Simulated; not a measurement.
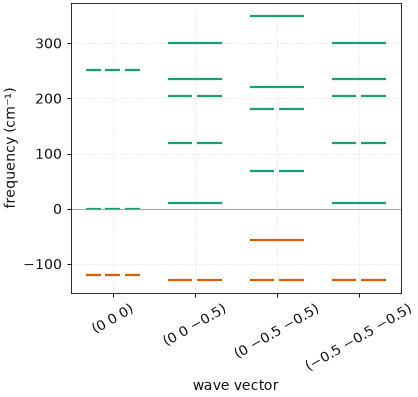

Phonon frequencies at several wave vectors (in fractions of the reciprocal vectors of the given cell) for GeF₂, space group Fm-3m (No. 225) (cell built by us, not taken from a database). Imaginary frequencies are drawn as negative.

Imaginary modes appear at (0 0 0), (0 0 −0.5), (0 −0.5 −0.5) and (−0.5 −0.5 −0.5), the softest at 129.5i cm⁻¹, so the structure is dynamically unstable. The highest mode among the wave vectors computed lies at 349.0 cm⁻¹, at (0 −0.5 −0.5) (at the zone centre itself the field of polar modes is left out).

Method: harmonic phonon frequencies at the irreducible points of a q mesh with atoms at rest in the given cell, q in fractions of the reciprocal cell vectors, no long-range term at q = 0, imaginary frequencies are negative, the first points where there are many; plane waves with PAW datasets. Level: PBE, no spin polarisation.

- wave cutoff: 420 eV
- k mesh: 6×6×6
- occupations: fixed
- pressure: 0 GPa
- phonon method: linear response
- q mesh: 2×2×2

Starting cell:
```xyz
3
Lattice="1.9588 1.1309 3.1998 -1.9588 1.1309 3.1998 0.0000 -2.2618 3.1998" Properties=species:S:1:pos:R:3 pbc="T T T"
Ge    0.0000    0.0000    4.7997
F     0.0000    0.0000    2.3999
F     0.0000    0.0000    7.1996
```

Keep in mind: vibrations at or below zero.

Cost: a run of the PBE phonon calculation behind this took 2.2 min of wall time on one thread of Intel Xeon Platinum 8259CL (Skylake/Cascade Lake), with a peak memory of 0.66 GiB. The command was `dft run input.yaml --threads 1 --pin off --max-ram 2560MiB --backend cpu --events-out ev --progress --plain --runs-dir out`. The host was shared, and the program was a development build.
